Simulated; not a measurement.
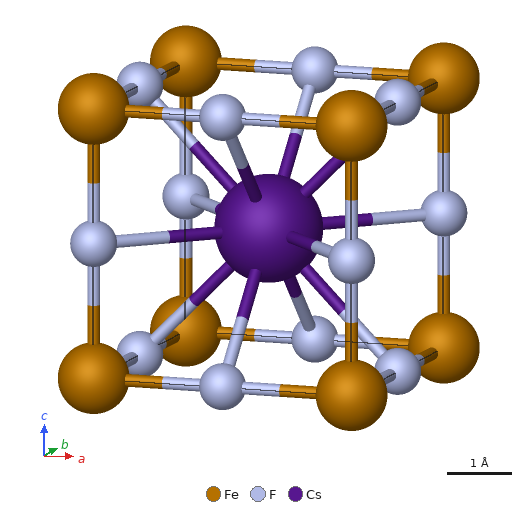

Ball-and-stick representation of a periodic structure, projected slightly off an axis. Thin lines show the conventional unit cell, with boundary atoms drawn in all their periodic places. Cell: a = 4.30 Å, b = 4.30 Å, c = 4.30 Å, α = 90.00°, β = 90.00°, γ = 90.00°.

Note that this is a generated cell, made by putting these elements into a known structure type (the compound may or may not exist in this form), and that it hasn't been relaxed. A calculation with the program used it as input.

**Explain the picture.**

It has the composition CsFeF₃. It belongs to space group Pm-3m (No. 221) and has a primitive cubic lattice. The structure is of the kind named cubic perovskite. There are 5 atoms in the cell: 1 Cs, 1 Fe, 3 F. Fe is linked to six F in an octahedral arrangement at about 2.2 Å. About every F there are four Cs and two Fe in a distorted octahedral arrangement (about 3.0 Å to Cs, 2.2 Å to Fe). Cs bonds to twelve F in a cuboctahedral arrangement at about 3.0 Å. The bonds build a three-dimensional framework.

Setup: unnamed code, DFT, PAW plane waves, PBE+U; a cutoff energy of 420 eV, k-points about 0.25 Å⁻¹ apart, Gaussian smearing of 0.016 eV, U_eff = 6.27 eV on Fe d, collinear spins.

**Which atoms carry magnetic moments in this run, and how do they order?**

The state reached is antiferromagnetic. Sizes: Fe 3.5 μB; net moment 0.0 μB in the run's cell of 10 atoms.

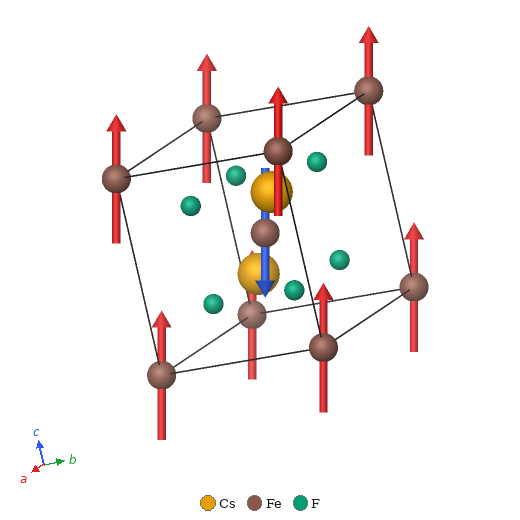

Site moments above 0.25 μB as arrows, small induced ones on non-metal atoms left out (red along the largest or up, blue against, purple across). The run's cell of 10 atoms is drawn, so axes and origin can differ from the first picture.

**Is the electronic structure metallic or gapped?**

An insulator at this level, with a gap of 4.95 eV on the k-mesh.

**What does a Bader analysis give?**

Cs +0.90 e; Fe +1.58 e; F -0.83 e.

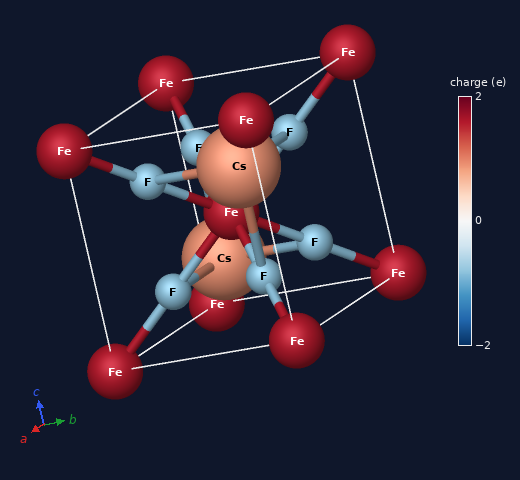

The atoms coloured by those charges. The run's cell of 10 atoms is drawn, so axes and origin can differ from the first picture.

**Do the forces and the stress vanish for this geometry?**

No. The largest force is 0.26 eV/Å, on F. The pressure is 2.4 GPa, so the cell would expand.

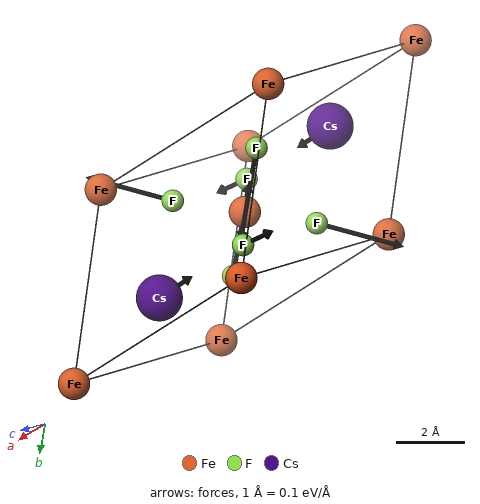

The forces as arrows. The run's cell of 10 atoms is drawn, so axes and origin can differ from the first picture.

The run behind this (10 atoms in its input) took 1.8 min (wall time) on 2 threads (processor not recorded). The program was a development build.
